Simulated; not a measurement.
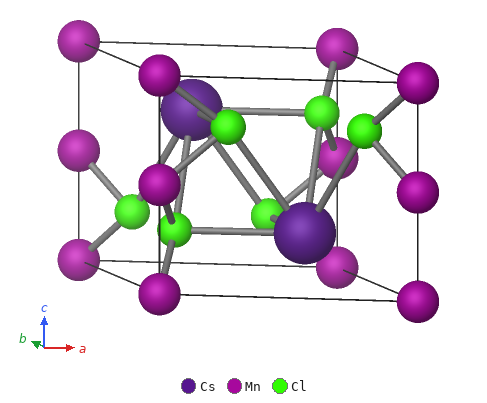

The figure gives a ball-and-stick picture of the atoms, viewed slightly off an axis. The parallelepiped is the conventional unit cell. Cell: a = 7.25 Å, b = 7.25 Å, c = 6.05 Å, α = 90.00°, β = 90.00°, γ = 120.00°.

Where the cell comes from: a generated cell, made by putting these elements into a known structure type (the compound may or may not exist in this form). No relaxation was applied. It was the input of a calculation with the program.

### Give a description of the structure.

The material is CsMnCl₃. The lattice is primitive hexagonal and the space group P6_3/mmc (No. 194). Content of the cell: 2 Cs, 2 Mn, 6 Cl (Z = 2). Cs bonds to twelve Cl in an anticuboctahedral arrangement at about 3.6 to 3.7 Å. The coordination shell of Mn holds six Cl in an octahedral arrangement at about 2.5 Å. The Cl atoms are each bonded to four Cs and two Mn in a distorted octahedral arrangement (about 3.6 to 3.7 Å to Cs, 2.5 Å to Mn). Not all metal-metal contacts are counted. With all bonds counted the structure is a three-dimensional framework. Leaving out the bonds to Cs, what remains is MnCl3 chains along [001].

Theory: DFT, PAW plane waves, PBE. Numerical settings: plane waves to 420 eV, k-points on a 4×4×4 grid, Fermi-Dirac smearing of 0.021 eV, collinear spins.

### Which atoms carry magnetic moments in this run, and how do they order?

The state reached is antiferromagnetic. Sizes: Mn 4.2 μB; net moment 0.0 μB in the run's cell of 10 atoms.

### Predict the gap.

A semiconductor at this level, with a gap of 2.12 eV on the k-mesh.

### Give the Bader charge of each element.

Cs +0.87 e; Mn +1.31 e; Cl -0.73 e.

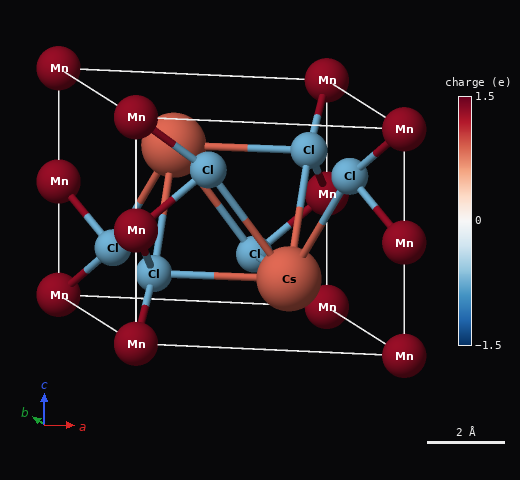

The atoms coloured by those charges. The run's cell of 10 atoms is drawn.

### Can this geometry be taken as optimised?

No. The largest force is 0.29 eV/Å, on Cl. The pressure is 2.2 GPa, so the cell would expand.

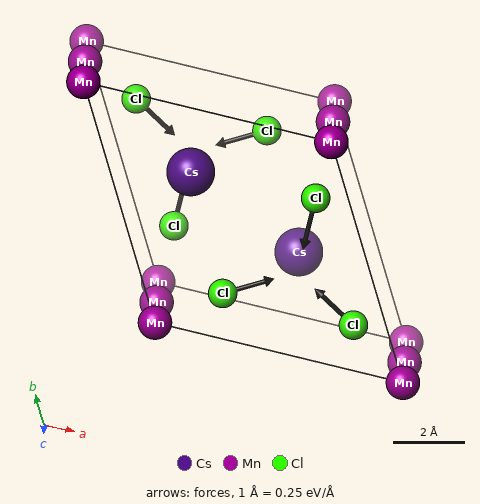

The forces as arrows. The run's cell of 10 atoms is drawn.

Run time: the run behind this (10 atoms in its input) took 1.8 min (wall time) on 2 threads (processor not recorded). The program was a development build.
